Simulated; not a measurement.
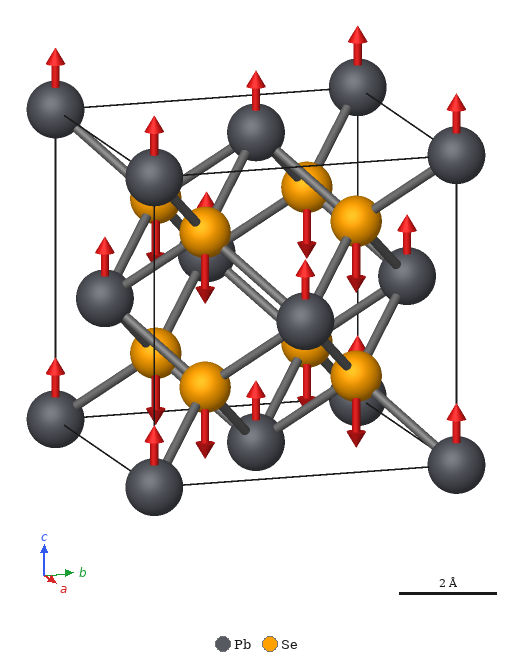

Phonons of crystalline PbSe2 (a generated structure) at a fixed volume, space group Fm-3m (No. 225), at the zone centre. The optical levels lie at 121 (×3), 129 (×3) cm⁻¹. One mode is drawn. The red arrows are the displacements of the atoms (eigenvector over the root of the mass), of arbitrary overall length and sign. A ball-and-stick model of the conventional cell (4 times the calculation's cell), seen slightly off an axis. Lengths and directions refer to the drawn axes.

Computed with DFT LDA, scalar-relativistic, plane waves, PAW. (plane-wave cutoff 420 eV; k-point mesh 12 × 12 × 12; occupations fermi dirac; smearing width 0.15 eV; no spin polarisation)

The frequencies depend somewhat on the k-mesh and the smearing.

> To which level does it belong?

The level at 129 cm⁻¹. This is the T₁u mode (triply degenerate; one member of the set is drawn), the highest optical level, infrared-active by symmetry. The Se sublattice moves against the Pb sublattice, along c; the kinetic energy is shared as Se 57 %, Pb 43 %. In this calculation the crystal has no gap, so free carriers would screen its infrared response.

Cost: the LDA phonon run behind this took 98 s (wall time) on one thread of Intel Xeon 6975P-C (Granite Rapids), with a peak memory of 1 GiB. Launch command: `dft run input.yaml --threads 1 --pin off --max-ram 1228MiB --backend cpu --events-out ev --progress --plain --runs-dir out`. The host was shared with other jobs. The program was a development build.
